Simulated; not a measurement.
**Band-structure calculation of ThMg$_{2}$**

The run: band-structure calculation of ThMg$_{2}$ (Fd-3m, 6 atoms in the cell). Method and program: DFT PBE, scalar-relativistic, plane waves, PAW, no spin polarisation.

Figures and captions count atoms from 1; the log counts them from 0 in places.

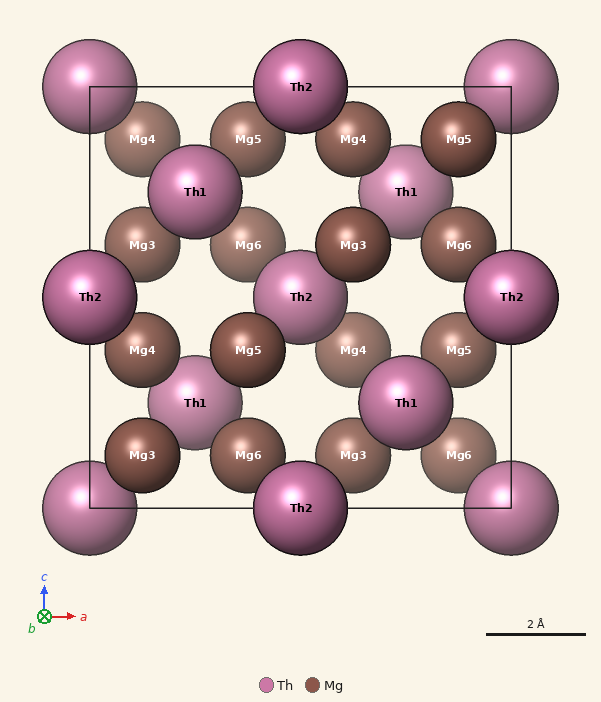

Fig. 1: The structure (spheres-only view of the cell 4 times as large as that of the calculation, set on its symmetry axes, along the b axis; atoms are numbered from 1 in the order of the input).

Summary:

| quantity | value |
| --- | --- |
| outcome | converged |
| space group (tolerance 0.01 Å) | Fd-3m (227) |
| electrons treated | 64 |
| free energy | −34162.4677 eV |
| Fermi energy | 9.613 eV |
| gap on the k-point mesh | none (metallic) |
| pressure | −0.01 GPa |
| largest force (length of the vector) | under 0.001 eV/Å |
| hardware | 4 threads of Arm Neoverse N1, 24 GiB of memory available, shared host |
| wall time | 25 s (CPU time 98 s) |
| peak memory | 0.78 GiB |

Remarks:

Spin–orbit coupling is left out, which matters for Th.

Input:
```yaml
crystal:
  lattice:
    - [0.0, 4.2789519569, 4.2789519569]
    - [4.2789519569, 0.0, 4.2789519569]
    - [4.2789519569, 4.2789519569, 0.0]
  atoms:
    - { symbol: Th, position: [0.75, 0.75, 0.75] }
    - { symbol: Th, position: [0.5, 0.5, 0.5] }
    - { symbol: Mg, position: [0.125, 0.125, 0.125] }
    - { symbol: Mg, position: [0.625, 0.125, 0.125] }
    - { symbol: Mg, position: [0.125, 0.625, 0.125] }
    - { symbol: Mg, position: [0.125, 0.125, 0.625] }
basis:
  ecutwfc: 420
  ecutrho_ratio: 4
kpoints:
  mp_grid: { grid: [6, 6, 6] }
  band_path:
    path:
      - [[0.0, 0.0, 0.0], [0.5, 0.0, 0.5], [0.625, 0.25, 0.625]]
      - [[0.375, 0.375, 0.75], [0.0, 0.0, 0.0], [0.5, 0.5, 0.5], [0.5, 0.25, 0.75], [0.5, 0.0, 0.5]]
    npoints: 14
hamiltonian:
  xc: pbe
scf:
  occupations: { method: gaussian, width: 0.05 }
  n_extra_bands: 30
output:
  forces: true
  stress: true
  eigenvalues: true
  populations: true
  hubbard: { sites: [{ species: Th, l: f }] }
  dos: { projected: true, de: 0.02, nscf_kmesh: { grid: [9, 9, 9] } }
  bader: true
  write_density: true
  write_potential: true
  elf: true
  volumetric_format: npy
```

Command:
```bash
dft run input.yaml --threads 4 --pin off --max-ram 8192MiB --backend cpu --events-out ev --progress --plain --runs-dir out
```

Log:
```
Th: projections on atomic orbitals take those of the free atom [Xe 4f14 5d10] 5f0 6s2 6p6 6d2 7s2, of charge +0.00 (hamiltonian.pseudopotentials.projection_atoms); the dataset's partial waves leave at most 9.8e-5 of an orbital's norm unspanned inside its sphere
scf.n_extra_bands = 30 over 32 filled bands (N_el = 64.0): the run solves 62 bands
Engine: dft, aarch64-unknown-linux-gnu
Pseudopotentials: kind: paw
Pseudopotential: Th, paw, valence charge 12, recommended cutoff 420 eV (normal), Th.paw
Pseudopotential: Mg, paw, valence charge 10, recommended cutoff 420 eV (normal), Mg.paw
Functional definition: PBE
  parameter kappa = 0.804
  parameter beta = 0.06672455060314922
  exchange = pbe_x(kappa = kappa, mu = beta*pi^2/3)
  correlation = pbe_c(beta = beta)
Crystal: 6 atoms, lattice volume = 156.690 Å³
Basis set: ecut = 420 eV, 3119 PW (Γ), exchange–correlation on 90×90×90 points (8 copies of the dense FFT grid, shifted against one another)
Bands: 62, of which v1, the nominal top of the filled ones, is band 32 counted from 1 (31 counted from 0)
Symmetry: 48 space group operations
Space group: Fd-3m (ITA 227), of the structure as read, at distance tolerance 5.4e-5 Å
k-points: 16 of 216
Non-local potential: Th, projectors of the file, l = 0: 3, l = 1: 2, l = 2: 2, l = 3: 3
Non-local potential: Mg, projectors of the file, l = 0: 3, l = 1: 2, l = 2: 1
PAW form: soft (Blöchl's): semilocal exchange-correlation on the pseudo side does not see the compensation charge
PAW one-centre angular grid: Th, 590 points (default); XC on 64 Gauss nodes
PAW one-centre angular grid: Mg, 110 points (default); XC on 64 Gauss nodes
Initial density: superposition of atomic densities (neutral atoms: chi_scale 0, normalization atom), corrected by the library's trained network
Initial wavefunctions: pseudopotential atomic-orbital guess
Functional: x = pbe(κ = 0.804, μ = 0.2195149727645171), c = pbe(β = 0.06672455060314922)
SCF iter   1: F=—  HF=-34162.467584 eV  |F-HF|=—  |Δ(HF+E_count)|=         —  Δρ=1.44e-3  dr2=2.40e-3  ethr=1.77e-3  ⟨swp⟩=5.1  Hψ=3863  notcnv=0  defer=158
preconditioner: auto → Kerker (q_TF=auto, 2.350 Å⁻¹)  [metal: Δε(μ)=0.010 eV  Ē_g=5.232 eV  σ=0.050 eV  W_gap=0.11  n_scr=26 (ndim 8)  ℏωp=11.9 eV  f_vac=0.000  D(μ)=9.80/eV (n_scr^D=112)]
SCF iter   2: F=—  HF=-34162.467451 eV  |F-HF|=—  |Δ(HF+E_count)|=   1.32e-4  Δρ=8.40e-4  dr2=9.17e-4  ethr=3.75e-6  ⟨swp⟩=2.2  Hψ=1313  notcnv=0  defer=213
SCF iter   3: F=—  HF=-34162.467672 eV  |F-HF|=—  |Δ(HF+E_count)|=   2.21e-4  Δρ=1.27e-4  dr2=3.60e-5  ethr=1.43e-6  ⟨swp⟩=2.0  Hψ=853  notcnv=0  defer=213
SCF iter   4: F=—  HF=-34162.467739 eV  |F-HF|=—  |Δ(HF+E_count)|=   6.65e-5  Δρ=3.64e-5  dr2=1.58e-6  ethr=5.62e-8  ⟨swp⟩=2.3  Hψ=885  notcnv=0  defer=213
SCF iter   5: F=—  HF=-34162.467739 eV  |F-HF|=—  |Δ(HF+E_count)|=   4.75e-7  Δρ=1.16e-5  dr2=2.48e-7  ethr=2.47e-9  ⟨swp⟩=2.0  Hψ=1138  notcnv=0  defer=213
SCF iter   6: F=-34162.467738 eV  HF=-34162.467739 eV  |F-HF|=6.46e-9  |Δ(HF+E_count)|=   1.96e-9  Δρ=3.21e-6  dr2=1.95e-8  ethr=1.56e-10  ⟨swp⟩=14.6  Hψ=7339  notcnv=0
SCF 1 converged in 6 iterations: F = -34162.467738 eV  dr2 = 1.95e-8
  greatest PAW one-centre occupation: 1.000 electrons in one spin orbital (limit 2), on the Mg atom at site 5 (counted from 0), in its partial waves of l = 0
```

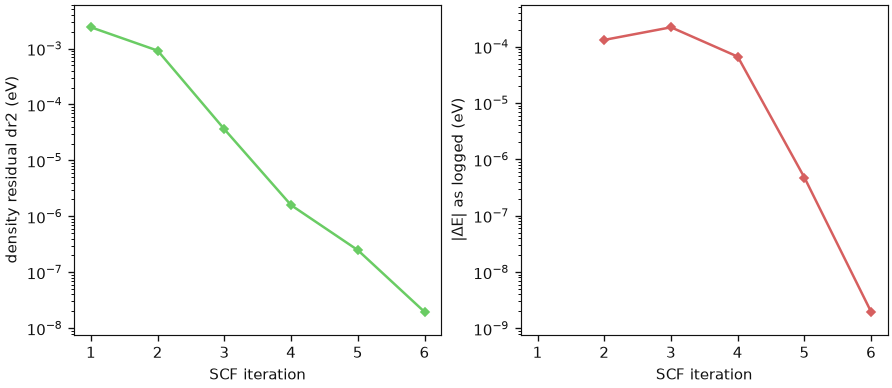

Fig. 2: Convergence of the self-consistent field: density residual dr2 and size of the energy change against the SCF iteration. The residual falls at every step.

```
NSCF: frozen V_eff on 86 k-points
NSCF: frozen V_eff on 35 k-points
SCF converged after 6 iterations
Free energy (F): -34162.467738 eV
Harris-Foulkes:  -34162.467739 eV  (|F-HF|=6.46e-9)
Internal energy: -34162.455430 eV  (E = F + TS)
E sigma→0 (E₀):  -34162.461584 eV
Entropy (-TS):   -0.012309 eV (-2.051 meV/atom)
Fermi energy:    9.613327 eV
--- Per-component energies (eV) ---
  E_band       = -1398.404795
  E_kinetic    = 744.702282
  E_local      = -7193.485471  (includes V_loc(G=0)·N_el)
  E_nonlocal   = 695.916189
  E_hartree    = 2527.282922
  E_xc         = -890.010580
  E_vxc        = -499.997052  (∫ρ·V_xc dr)
  E_paw        = -25263.690612  (= ΣΔE_a)
  E_vpaw       = -200.114132  (= ΣTr[D̂ρ^β])
  E_aug_tail   = -0.000012  (compensation charges beyond the density's cutoff)
  E_ewald      = -4783.170148
  E_smearing   = -0.012309  (= −TS)
  E_closure    = 0.000000  (closes the sum)
  Σ components = -34162.467738   (vs F -34162.467738, Δ=0.00e0)
--- Forces (eV/Å), atoms counted from 1 ---
  atom   1  Th    -0.00000000    -0.00000000     0.00000000
  atom   2  Th     0.00000000     0.00000000     0.00000000
  atom   3  Mg    -0.00000000     0.00000000     0.00000000
  atom   4  Mg     0.00000000     0.00000000    -0.00000000
  atom   5  Mg    -0.00000000     0.00000000     0.00000000
  atom   6  Mg    -0.00000000    -0.00000000     0.00000000
  max |Σ_I F_I| component: 3.70e-17 eV/Å
--- Stress (GPa, compression-positive) ---
       -0.005585      -0.000000       0.000000
       -0.000000      -0.005585       0.000000
       -0.000000      -0.000000      -0.005585
  P = ⅓ Tr σ = -0.0056 GPa (-0.056 kbar)
--- Band table (eV; the first three rows and the last of 16) ---
  k-point 0: bands = ["-65.6492", "-65.6450", "-65.6450", "-65.6450", "-32.4596", "-32.4218", "-32.4218", "-32.4218", "-32.3934", "-32.3934", "-32.3860", "-32.3860", "-32.3860", "-32.3766", "-32.3766", "-32.3766", "-30.3184", "-30.2251", "-8.3403", "-8.3403", "-8.3403", "-7.8851", "-7.8851", "-7.8851", "3.4392", "8.1562", "8.1562", "8.4502", "8.4502", "8.4502", "8.5645", "8.9168", "8.9168", "8.9168", "10.1320", "11.0221", "11.0221", "11.0221", "11.0595", "11.0595", "11.0595", "11.7046", "11.7046", "11.7046", "11.8710", "11.8710", "11.8710", "12.0613", "12.1543", "13.3143", "13.3143", "13.9671", "13.9671", "13.9671", "14.7738", "14.7738", "14.7738", "16.6263", "16.6263", "16.6263", "17.0831", "18.3485"]
  k-point 1: bands = ["-65.6490", "-65.6452", "-65.6450", "-65.6450", "-32.4575", "-32.4227", "-32.4213", "-32.4213", "-32.3929", "-32.3929", "-32.3873", "-32.3860", "-32.3860", "-32.3775", "-32.3775", "-32.3766", "-30.3138", "-30.2297", "-8.3554", "-8.3554", "-8.3426", "-7.8879", "-7.8689", "-7.8689", "3.6783", "7.4782", "7.8122", "7.8122", "8.2981", "8.8955", "8.8955", "9.0348", "9.0348", "9.6077", "10.5788", "10.8529", "10.8529", "11.0024", "11.0332", "11.1581", "11.1581", "11.6439", "11.6439", "11.6778", "11.8622", "11.9049", "11.9049", "11.9604", "12.4519", "13.2858", "13.2858", "13.5057", "13.9811", "13.9811", "14.3430", "14.3430", "14.5486", "16.6831", "16.8044", "16.8044", "18.2604", "18.2604"]
  k-point 2: bands = ["-65.6485", "-65.6457", "-65.6450", "-65.6450", "-32.4525", "-32.4252", "-32.4202", "-32.4202", "-32.3917", "-32.3917", "-32.3899", "-32.3862", "-32.3862", "-32.3797", "-32.3797", "-32.3766", "-30.3025", "-30.2410", "-8.3830", "-8.3830", "-8.3504", "-7.8897", "-7.8392", "-7.8392", "4.3291", "6.3292", "7.5804", "7.5804", "8.0585", "8.9062", "8.9062", "9.7539", "9.7539", "9.7876", "10.7328", "10.7328", "10.8979", "10.9983", "11.0561", "11.1664", "11.1664", "11.5146", "11.5146", "11.5923", "11.7736", "11.8438", "11.9631", "11.9631", "12.9469", "12.9469", "12.9839", "13.4125", "13.7787", "13.7787", "14.3703", "14.3703", "15.0160", "16.6785", "16.6785", "17.1129", "17.1297", "17.1297"]
  k-point 15: bands = ["-65.6471", "-65.6471", "-65.6450", "-65.6450", "-32.4387", "-32.4387", "-32.4174", "-32.4174", "-32.3920", "-32.3920", "-32.3880", "-32.3880", "-32.3838", "-32.3838", "-32.3800", "-32.3800", "-30.2717", "-30.2717", "-8.4558", "-8.4558", "-8.1231", "-8.1231", "-7.7658", "-7.7658", "5.5659", "5.5659", "7.1536", "7.1536", "8.4320", "8.4320", "9.7195", "9.7195", "9.9543", "9.9543", "10.4196", "10.4196", "10.7027", "10.7027", "11.1608", "11.1608", "11.3598", "11.3598", "11.4485", "11.4485", "11.9258", "11.9258", "11.9833", "11.9833", "12.1478", "12.1478", "12.6675", "12.6675", "14.4419", "14.4419", "15.1514", "15.1514", "15.8451", "15.8451", "16.7102", "16.7102", "17.9404", "17.9404"]
--- Löwdin populations: 6 sites ---
  site symbol       q [e]
     0     Th     13.2138
     1     Th     13.2138
     2     Mg      9.0648
     3     Mg      9.0648
     4     Mg      9.0648
     5     Mg      9.0648
  spilling = 0.020518 (of n_electrons = 64.000000)
--- Bader charges: 6 sites ---
  site symbol  charge [e]  shift [e]
     0     Th     -0.2445     0.0000
     1     Th     -0.2445     0.0000
     2     Mg      0.1223     0.0000
     3     Mg      0.1223     0.0000
     4     Mg      0.1222     0.0000
     5     Mg      0.1223     0.0000
  estimated error of the sums over rays = 6.3e-4 e
--- Occupation matrices: 2 shells (Löwdin-built; ε = 2.00e-2, provisional) ---
  Th0 f_5F: site group Td (-43m)
  Th0 f_5F -      Tr n = 0.1882  λ = 0.014 0.026 0.026 0.026 0.032 0.032 0.032  [7× z3 0.14 (T1 0.43) T1(0.43)]
  Th1 f_5F: site group Td (-43m)
  Th1 f_5F -      Tr n = 0.1882  λ = 0.014 0.026 0.026 0.026 0.032 0.032 0.032  [7× z3 0.14 (T1 0.43) T1(0.43)]
  Tr n, λ and their labels are of the run-group-symmetrised matrices; stabiliser: 96 of 96 elements of G0×{1,Θ} (closed), max defect 1.6e-16 at τ = 4.2e-3
```

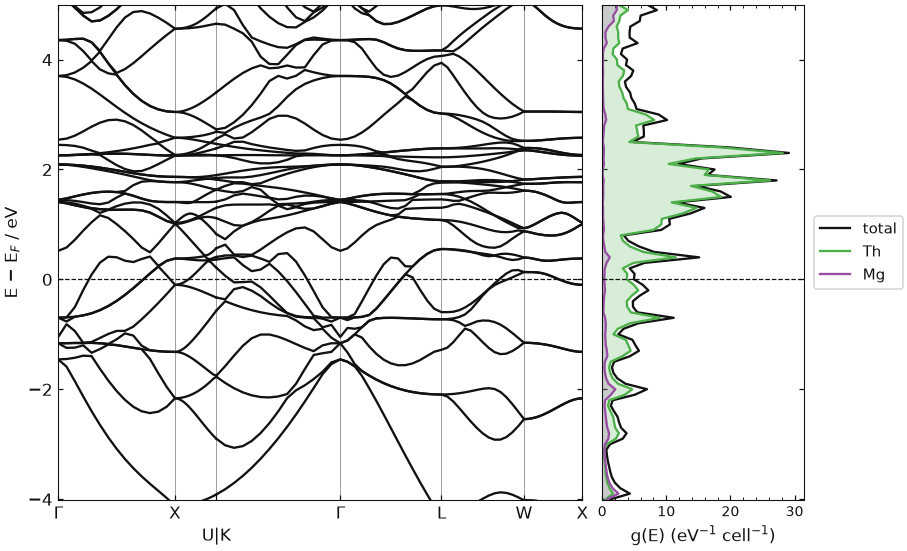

Fig. 3: Band structure along Γ–X–U|K–Γ–L–W–X and density of states (projected on Löwdin-orthogonalised atomic shells), with energies from the Fermi level. Bands cross the Fermi level: a metal at this level of theory.

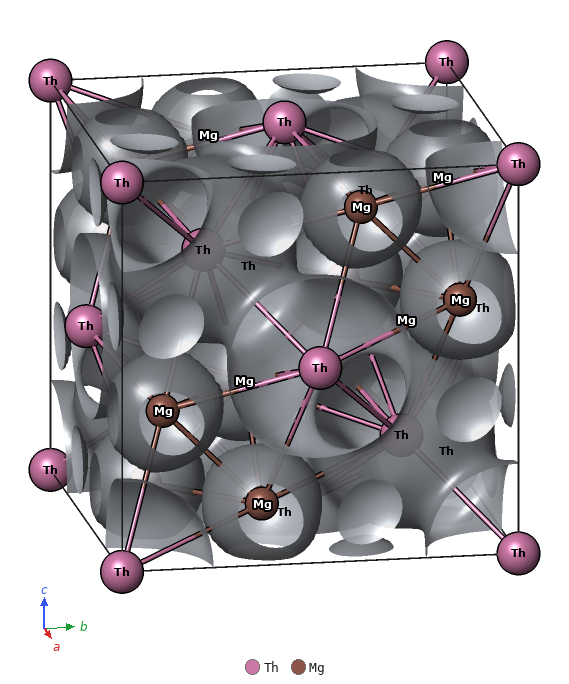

Fig. 4: Isosurface of the ELF at 0.4 (grey), seen slightly off an axis. Only the valence region is drawn (cores and ρ < 0.01 e/Å³ removed). Sticks mark near contacts. The outline is the cell set on symmetry axes. Profiles from the grid: Mg–Mg (3.03 Å): the ELF is about 0.55 at the midpoint (nearly free electrons, as in a simple metal). Th–Mg (3.55 Å): the ELF is about 0.25 at the midpoint; no shared electron pair. The fields are those of the smooth PAW valence density.

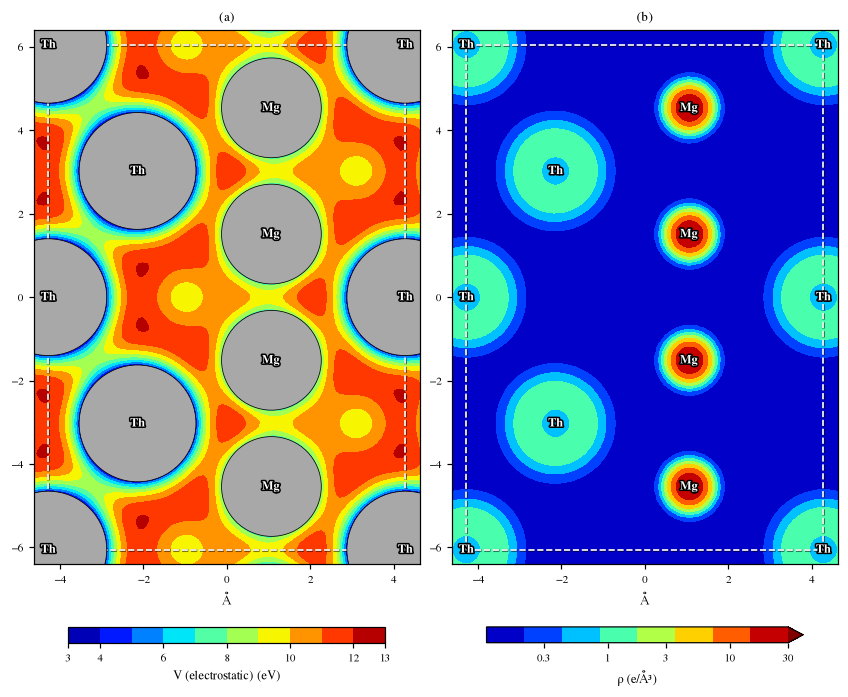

Fig. 5: (a) electrostatic potential energy of an electron; (b) valence electron density on the (101) plane of the conventional cell. Grey discs, where drawn, cover atomic cores. Atoms in the plane: Th and Mg. Mg–Mg (3.03 Å): the density is about 0.11 e/Å³ at the midpoint. Th–Mg (3.55 Å): ρ is about 0.12 e/Å³ halfway. Th–Th (3.71 Å): ρ at the midpoint is about 0.12 e/Å³. Away from the nuclei the density in this plane falls to 0.1 e/Å³ at its lowest. Outside the cores the potential energy rises away from the atoms and is highest about 1.9 Å from the nearest atoms; outside the discs it spans about 8 eV, and its zero is arbitrary.
